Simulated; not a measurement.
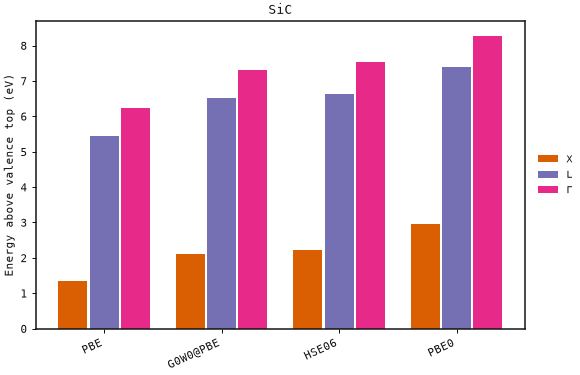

Lowest conduction level at each named k point, counted from the valence-band top at Γ, by several methods on one cell of zincblende SiC, space group F-43m (No. 216), 2 atoms in the primitive cell, relaxed with r2SCAN; cubic a = 4.356 Å. All runs are without spin-orbit coupling and carry no moments. The cell is at 4 GPa in PBE.

```csv
method,program,X (eV),L (eV),Γ (eV)
PBE,unnamed code,1.36,5.44,6.23
G0W0@PBE,unnamed code,2.10,6.51,7.32
HSE06,unnamed code,2.23,6.64,7.53
PBE0,unnamed code,2.95,7.38,8.27
```

Q: Estimate the G0W0@HSE06 values. It was run as: HSE06, built-in PAW set, 6×6×6 k mesh, 420 eV cutoff, fixed occupations, G0W0 with empty bands 77, screening cutoff 140 eV and frequency treatment contour deformation.

A: It starts from HSE06, whose row gives 2.23 eV at X. G0W0@HSE06 gives 2.54 eV at X, 7.03 eV at L and 7.86 eV at Γ, which is +0.31 eV from HSE06 at X.

Q: How do the methods rank at X?

A: From low to high: PBE 1.36, G0W0@PBE 2.10, HSE06 2.23, G0W0@HSE06 2.54, PBE0 2.95 eV. Too close to rank are G0W0@PBE against HSE06 (different meshes).

Q: Do the methods agree on which of these conduction levels is lowest?

A: Yes: all put it at X.

Settings. PBE: built-in PAW set, 10×10×10 k mesh, 420 eV cutoff, Fermi-Dirac smearing of 0.02 eV. G0W0@PBE: PBE, built-in PAW set, 6×6×6 k mesh, 420 eV cutoff, fixed occupations, G0W0 with empty bands 61, screening cutoff 120 eV and frequency treatment contour deformation. HSE06: built-in PAW set, 8×8×8 k mesh, 420 eV cutoff, fixed occupations. PBE0: built-in PAW set, 8×8×8 k mesh, 420 eV cutoff, fixed occupations.

These are five of the 12 methods that were run on this cell. HSE06, G0W0@HSE06 and PBE0: the PAW data sets were made with another functional. G0W0@PBE and G0W0@HSE06: the k mesh is thin for GW. HSE06 and PBE0: the k mesh is thin for exact exchange. LDA, GGA and most meta-GGA functionals understate gaps. The GW runs differ in bands or cutoffs. The GW values are at finite bands, cutoffs and mesh, short of the basis limit.

Run times: 5 timed runs behind this (inputs of 2 atoms) took 1.1 to 27 s of wall time each (median 17 s), on 2 to 4 threads of Arm Neoverse N1 or Intel Xeon 6975P-C (Granite Rapids). For example: PBE band structure, 1.1 s on 4 threads; PBE0 single point, 24 s on 4 threads; HSE06 single point, 27 s on 4 threads. Launch command of the longest: `dft run input.yaml --threads 4 --pin off --max-ram 7372MiB --backend cpu --events-out ev --progress --plain --runs-dir out`. This isn't a like-for-like benchmark. The hosts were shared with other jobs. The program was a development build.
